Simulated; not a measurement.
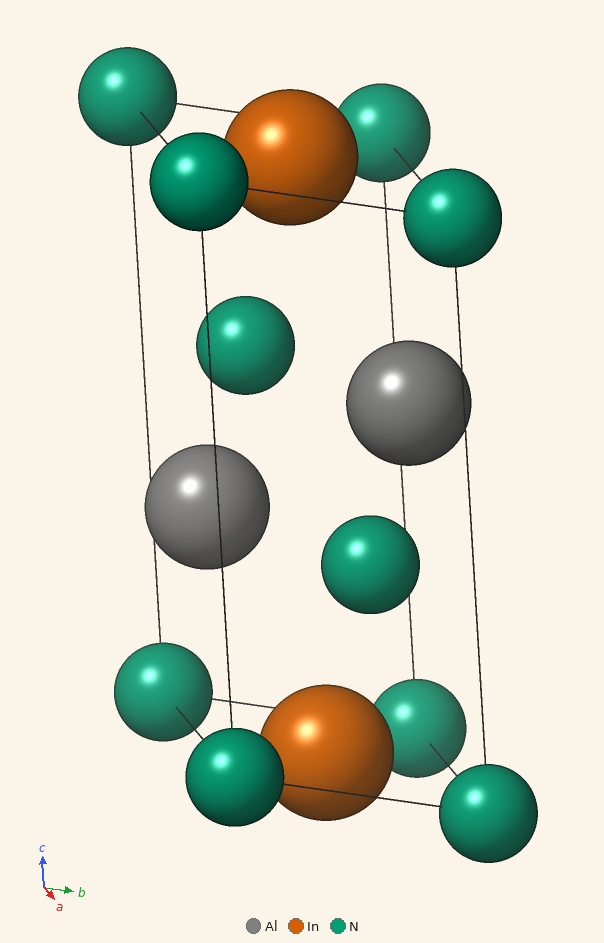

The figure gives a spheres-only picture of the atoms, viewed slightly off an axis. The cell (the run's own, in a reduced setting) is drawn as a box.

```
CELL_PARAMETERS angstrom
0.00000 -3.07558 0.00000
3.07558 0.00000 0.00000
-1.53779 1.53779 6.47636
ATOMIC_POSITIONS crystal
Al 0.82695 0.82695 0.65390
Al 0.17305 0.17305 0.34610
In 0.50000 0.50000 0.00000
N 0.00000 0.00000 0.00000
N 0.32417 0.32417 0.64833
N 0.67583 0.67583 0.35167
```

The numbers come from an electronic-structure code, DFT PBE, scalar-relativistic, plane waves, PAW, using plane waves up to 420 eV, k-points about 0.24 Å⁻¹ apart, Gaussian smearing of 0.02 eV, no spin polarisation.

Question: List the Bader charges.

Answer: Al +2.42 e; In +1.64 e; N -2.31 to -1.86 e.

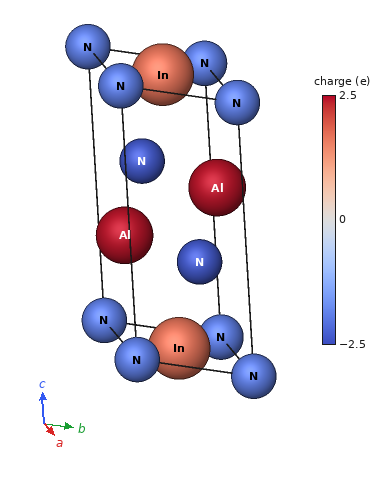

The atoms coloured by those charges.

It goes back to a structure type filled with these elements by a generator (whether the compound takes this form wasn't checked). Earlier steps of the study may have refined or changed the cell and positions. An electronic-structure calculation with the program was run on it.

The PBE single point behind this (6 atoms in its input) took 98 s of wall time on one thread of Arm Neoverse V2, with a peak memory of 0.74 GiB. The command was `dft run input.yaml --threads 1 --pin off --max-ram 2560MiB --backend cpu --events-out ev --progress --plain --runs-dir out`. The host was shared with other jobs. The program was a development build.
